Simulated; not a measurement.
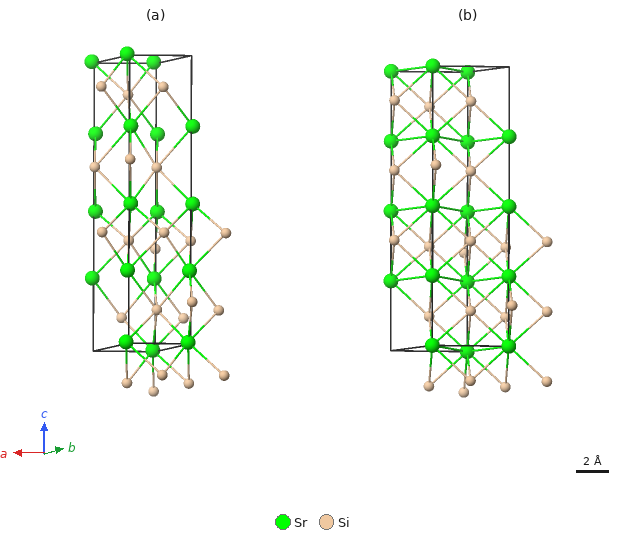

The structure of a crystal of SrSi (built on the nickel arsenide_194 type) (coarse preliminary run) before (left) and after (right) a relaxation, at one scale.

Style: ball-and-stick. Shown: the cell of the calculation, from a free direction.

Theory: DFT PBE, scalar-relativistic, plane waves, PAW.

The input:
```yaml
crystal:
  lattice:
    - [3.9404786947, -0.0542961111, -0.0067541292]
    - [-2.0172611588, 3.3994050124, 0.0102129472]
    - [-0.0327915274, 0.0383227132, 18.5227955896]
  atoms:
    - { symbol: Sr, position: [0.9390171527, -0.0607296019, 0.4868170952] }
    - { symbol: Sr, position: [1.0460002888, 0.0104999407, 0.0041905745] }
    - { symbol: Sr, position: [1.0184489209, -0.0045431096, 0.2534157161] }
    - { symbol: Sr, position: [0.9415639108, -0.0595297203, 0.7561652038] }
    - { symbol: Si, position: [0.3581257237, 0.6712908409, 0.1259877448] }
    - { symbol: Si, position: [0.4164506782, 0.7551126445, 0.6173591193] }
    - { symbol: Si, position: [0.6308779036, 0.3453770844, 0.3752779606] }
    - { symbol: Si, position: [0.6495154215, 0.3425219213, 0.8807865859] }
basis:
  ecutwfc: 420
kpoints:
  mp_grid: { grid: [6, 6, 2] }
hamiltonian:
  xc: pbe
scf:
  occupations: { method: gaussian, width: 0.1 }
output:
  forces: true
  stress: true
  eigenvalues: true
relax:
  adjacent_minimum: "off"
  f_tol: 0.015
  max_steps: 120
  cell: { stress_tol: 0.15 }
```

Command:
```bash
dft run input.yaml --threads 1 --pin off --max-ram 2560MiB --backend cpu --events-out ev --progress --plain --runs-dir out
```

Question: Describe what moved and what it gained.

Answer: Si7 moves most relative to the cell: 0.87 Å along [−1 −3 0]. Largest moves by element: Si 0.87 Å, Sr 0.31 Å. The drawn cell changes as follows: a 3.941 → 4.868 Å (+23.5 %), b 3.953 → 3.483 Å (−11.9 %), c 18.523 → 17.970 Å (−3.0 %), α 89.7° → 90.0°, β 90.2° → 90.0°, γ 121.5° → 135.7°; the volume changes by −13.5 %. Among the contacts that change: Sr4–Si8 5.270 → 3.312 Å, Sr1–Si7 5.166 → 3.312 Å, Sr3–Si7 5.102 → 3.312 Å, Sr3–Si5 5.060 → 3.312 Å. New near contacts form: Sr1–Si6 (4.67 → 3.31 Å), Sr1–Si7 (5.17 → 3.31 Å), Sr2–Si5 (5.04 → 3.31 Å), Sr2–Si8 (5.04 → 3.31 Å). Among the angles between lasting bonds that change: Sr1–Si7–Sr3 131.4° → 180.0°, Sr2–Si8–Sr4 134.4° → 180.0°, Sr2–Si8–Sr4 136.4° → 180.0°. The space group (tolerance 0.01 Å) goes from P1 (No. 1) to Pmmm (No. 47). After 14 accepted moves (16 points after the start) the energy has fallen by 2.628 eV per cell of the calculation. Largest force component: 0.7 eV/Å at the start, 0.00025 eV/Å at the end. The pressure goes from 1.44 to 0.00 GPa. The SCF was repeated twice at an unchanged geometry on a basis and grid sized afresh for the cell, which shifted the energy by 12.3 meV per cell of the calculation at most.

Timing: the PBE cell relaxation behind this (8 atoms in its input) took 7.1 min on one thread of Arm Neoverse V2, with a peak memory of 0.63 GiB. The host was shared with other jobs. The program was a development build.
